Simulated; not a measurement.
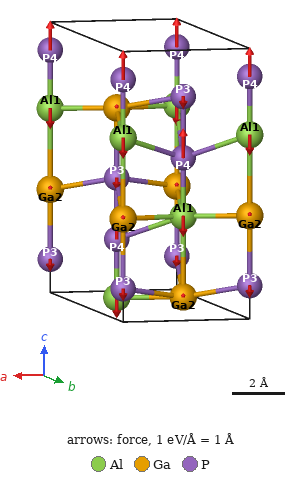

Starting geometry of crystalline AlGaP₂ (a generated structure, set up in R3m) (coarse preliminary run) with the computed forces as red arrows. A ball-and-stick model of the conventional cell (3 times the calculation's cell), seen from a free direction. Lengths and directions refer to the drawn axes.

These are results of DFT PBE, scalar-relativistic, plane waves, PAW, not measurements. (plane-wave cutoff 420 eV; k-point mesh 6 × 6 × 6; occupations gaussian; smearing width 0.1 eV; no spin polarisation; cell and atoms relaxed; force threshold 0.04 eV/Å; at most 70 steps)

Is this structure relaxed? If not, where do the atoms go?

Answer. It isn't relaxed: the largest force vector, on P4, is 1.21 eV/Å. The final displacements follow the starting forces only in part (cosine between the two patterns 0.64). Al1 moves most relative to the cell: 0.31 Å along −c. By element the largest moves are Al 0.31 Å, Ga 0.20 Å, P 0.08 Å. The drawn cell changes as follows: a = b 4.971 → 4.611 Å (−7.3 %), c 11.035 → 10.902 Å (−1.2 %); the volume changes by −15.0 %. Some distances before and after: Al1–Ga2 3.296 → 2.746 Å, Al1–P4 2.383 → 2.743 Å, Al1–P4 (another image) 3.149 → 2.807 Å, Ga2–P3 2.985 → 2.736 Å. Among the angles between lasting bonds that change: Ga2–Al1–P4 82.4° → 71.6°, Al1–Ga2–Al1 118.3° → 110.5°, Ga2–Al1–Ga2 118.3° → 110.5°. The space group stays R3m (No. 160). The energy falls by 0.501 eV per cell of the calculation in 5 accepted moves (6 points after the start). The largest force component goes from 1.2 to 0.028 eV/Å. Pressure: −6.05 GPa at the start and 0.08 GPa at the end. The SCF was repeated once at an unchanged geometry on a basis and grid sized afresh for the cell, which shifted the energy by 1.5 meV per cell of the calculation at most.

Time and hardware: the PBE cell relaxation behind this (4 atoms in its input) took 29 s of wall time on one thread of Intel Xeon Platinum 8488C (Sapphire Rapids), with a peak memory of 0.45 GiB. Launch command: `dft run input.yaml --threads 1 --pin off --max-ram 2560MiB --backend cpu --events-out ev --progress --plain --runs-dir out`. The host was shared, so the time is rough. The program was a development build.
